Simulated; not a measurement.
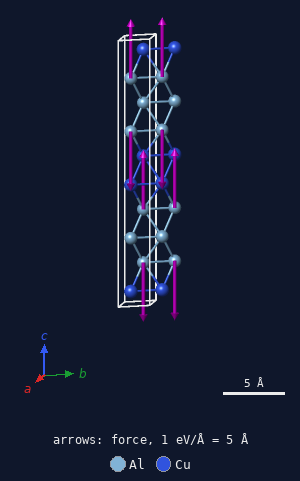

Starting geometry of a crystal of Al3Cu2 (a generated structure, set up in P6_3/mmc) (coarse preliminary run) with the computed forces as purple arrows. Style: ball-and-stick. Shown: the cell of the calculation, repeated 1 × 2 × 1 with one cell outlined, slightly off an axis.

Theory: DFT PBE, scalar-relativistic, plane waves, PAW.

Input file:
```yaml
crystal:
  lattice:
    - [2.74055654, 0.0, 0.0]
    - [-1.37027827, 2.37339159, 0.0]
    - [0.0, 0.0, 22.26575857]
  atoms:
    - { symbol: Al, position: [0.33333333, 0.66666667, 0.75] }
    - { symbol: Al, position: [0.33333333, 0.66666667, 0.15] }
    - { symbol: Al, position: [0.33333333, 0.66666667, 0.35] }
    - { symbol: Al, position: [0.66666667, 0.33333333, 0.85] }
    - { symbol: Al, position: [0.66666667, 0.33333333, 0.25] }
    - { symbol: Al, position: [0.66666667, 0.33333333, 0.65] }
    - { symbol: Cu, position: [0.33333333, 0.66666667, 0.95] }
    - { symbol: Cu, position: [0.33333333, 0.66666667, 0.55] }
    - { symbol: Cu, position: [0.66666667, 0.33333333, 0.05] }
    - { symbol: Cu, position: [0.66666667, 0.33333333, 0.45] }
basis:
  ecutwfc: 420
kpoints:
  mp_grid: { grid: [6, 6, 1] }
hamiltonian:
  xc: pbe
scf:
  occupations: { method: gaussian, width: 0.1 }
  lower_state_search: "off"
output:
  forces: true
  stress: true
  eigenvalues: true
relax:
  adjacent_minimum: "off"
  f_tol: 0.04
  max_steps: 70
  cell: { stress_tol: 0.4 }
```

Command:
```bash
dft run input.yaml --threads 1 --pin off --max-ram 2560MiB --backend cpu --events-out ev --progress --plain --runs-dir out
```

Question: Is this structure relaxed? If not, where do the atoms go?

Answer: It isn't relaxed: the largest force vector, on Al atoms, is 0.99 eV/Å. The atoms end up moving mostly along the starting forces (cosine between the two patterns 0.96). Over 3 accepted moves (4 points after the start) the energy falls by 0.621 eV per cell of the calculation. Largest force component: 0.99 eV/Å at the start, 0.012 eV/Å at the end. The pressure goes from 0.75 to −0.16 GPa. At 1 point the geometry stayed and the basis and grid were re-selected for the new cell (energy shift of 2.0 meV per cell of the calculation at most each time). The largest moves relative to the cell, 0.19 Å, are those of Al2, Al3, Al4 and Al6. Al4 goes along +c. Largest moves by element: Al 0.19 Å, Cu 0.06 Å. The volume changes by +1.0 %, with a = b 2.741 → 2.827 Å (+3.2 %), c 22.266 → 21.135 Å (−5.1 %). Some distances before and after: Cu7–Cu9 2.732 → 2.572 Å, Al2–Cu9 2.732 → 2.574 Å, Al1–Al4 2.732 → 2.820 Å, Cu10–Cu10 2.741 → 2.827 Å. The space group stays P6_3/mmc (No. 194). The run took 24 s on 1 thread of Arm Neoverse V2, with other jobs on the host, peak memory 0.41 GiB.

Limits of the set-up: the k-point mesh is coarse for a cell with partly filled bands.
